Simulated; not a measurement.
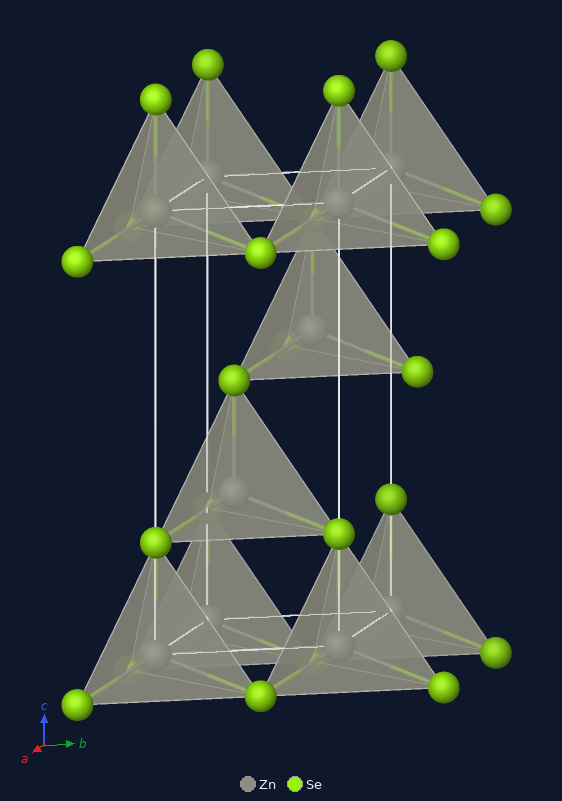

The crystal in a polyhedral representation, seen slightly off an axis. Lines trace the edges of the conventional unit cell. Some atoms of the next cells are drawn as well.

ZnSe, space group R3m (No. 160), a = 4.065 Å, b = 4.065 Å, c = 9.724 Å, α = 90.00°, β = 90.00°, γ = 120.00°. Starting structure: a structure type filled with these elements by a generator (whether the compound takes this form wasn't checked). The cell was then strained or its atoms displaced on purpose. It was run through an electronic-structure code as a DFT input.

This one geometry was computed with an electronic-structure code (DFT, plane waves, PAW) at three levels of theory: r2SCAN, HSE06 and PBE. It was relaxed with r2SCAN and then strained.

> Which level gives the highest pressure at this volume, and what does that say about its equilibrium volume?

Highest: PBE (0.9 GPa), which points to the largest equilibrium volume. Lowest, with the smallest volume: r2SCAN (-1.3 GPa). Levels within 0.5 GPa of each other can't be told apart.

> How does the band gap change with the level of theory?

PBE: a gap of 1.13 eV, direct; r2SCAN: a gap of 1.69 eV, direct; HSE06: a gap of 2.24 eV, direct.

> Collect the results in a table.

| level | cutoff (eV) | k-mesh of the run's cell | gap (eV) | pressure (GPa) |
| --- | --- | --- | --- | --- |
| r2SCAN | 500 | 8×8×8 | 1.69 | -1.3 |
| HSE06 | 420 | 6×6×6 | 2.24 | -0.1 |
| PBE | 420 | 8×8×8 | 1.13 | 0.9 |

Gaps are taken on the k-mesh, the band path or extra points of each run.

Wall times with 2 atoms in the input: PBE single point, 1.9 s; r2SCAN single point, 5 s; HSE06 single point, 44 s. They ran on 4 threads (processor not recorded). This isn't a like-for-like benchmark. The program was a development build.
